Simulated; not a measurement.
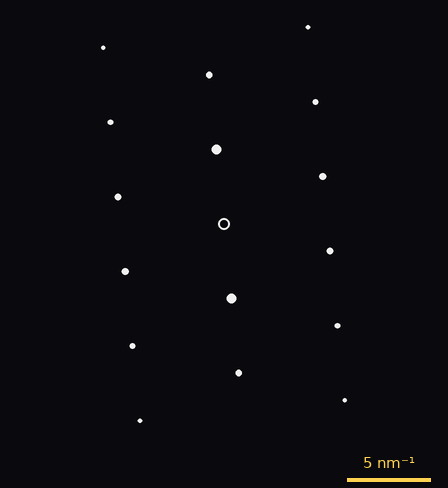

The pattern is a kinematic simulation for 200 kV electrons (no multiple scattering; isotropic B = 0.8 Å²).

Phase: Co, space group I4_1/amd (No. 141), a = 4.43 Å, c = 2.35 Å. Structure: the geometry relaxed with DFT PBEsol, scalar-relativistic, plane waves, PAW; the starting structure was generated, so it need not be a known form of this composition.

**Which low-index zone axis gives this pattern?**

The spots form a centred rectangular net whose two shortest vectors correspond to d = 2.21 Å and 1.51 Å, 70.0° apart. They index as 0 2 0 and 2 1 -1, so the zone axis is ±[102] (or an equivalent direction of <102>).

**Which reflections of this zone are missing, and why?**

The lattice centring (I) removes all reflections that break h + k + l = 2n; a glide plane extinguishes reflections such as 4 4 -2; reflections such as 4 0 -2, 4 2 -2 are allowed by the space group but vanish because the atoms sit on special positions. In a thicker crystal double diffraction can put intensity into those places emptied by glide planes or screw axes that lie on the net of the visible spots, but never into those emptied by centring.

**List the strongest reflections.**

Strongest reflections with d > 0.80 Å, one of each family (|F|² from tabulated Gaussian fits of the electron scattering factors, times a small damping for the curvature of the Ewald sphere):

```csv
hkl,d (Å),I (strongest = 100)
0 2 0,2.214,100
2 1 -1,1.515,23
0 4 0,1.107,20
2 3 -1,1.089,9
```

Run time: the PBEsol cell relaxation behind this (2 atoms in its input) took 9.2 min of wall time on one thread (processor not recorded). The program was a development build.
